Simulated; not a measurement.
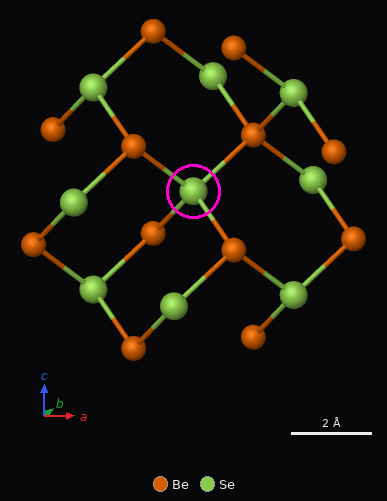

Perfect BeSe. A ball-and-stick model of the atoms within 4.6 Å of one point, in a slice 5.0 Å thick across the line of sight, seen slightly off an axis.

These are results of DFT, PBEsol, PAW, plane waves, not measurements. Settings: plane-wave cutoff 420 eV; k-point mesh 1 × 1 × 1; mesh shifted by (0.25, 0.25, 0.25); no spin polarisation. Fermi-Dirac smearing of 0.01 eV. A uniform background neutralises the charged cell. The axes drawn are those of the host's conventional cell.

A selenium atom is replaced by arsenic at the ringed place, in charge state −1. The supercell has 64 sites, and the atoms are relaxed at the host's cell.

> Predict the relaxed surroundings of the defect.

In the host the Se atom has 4 Be at 2.22 Å; the As atom ends with 4 Be at 2.16 to 2.17 Å. Of the host's atoms, a beryllium atom moves furthest from its site, by 0.06 Å.

The relaxed defect, seen from the same direction:

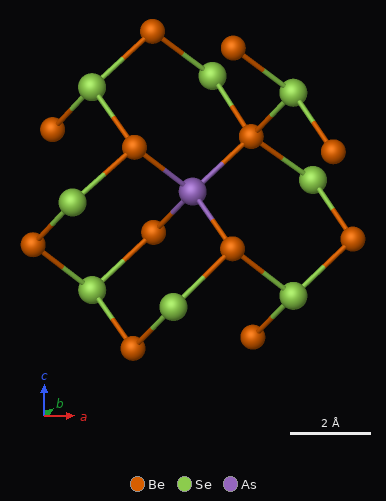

Limits of the set-up: the cell is charged, on a uniform background, and energies carry no finite-size correction.

The PBEsol relaxation behind this (64 atoms in its input) took 3.6 s on one NVIDIA GB200 GPU, with 8 threads of Arm Neoverse V2. Command: `dft run in.yaml --threads 8 --pin off --max-ram 118750MiB --runs-dir r --events-out ev --progress --plain --backend cuda --devices 0, --max-vram 170GiB`. The machine was shared, so the time is rough. The program was a development build.
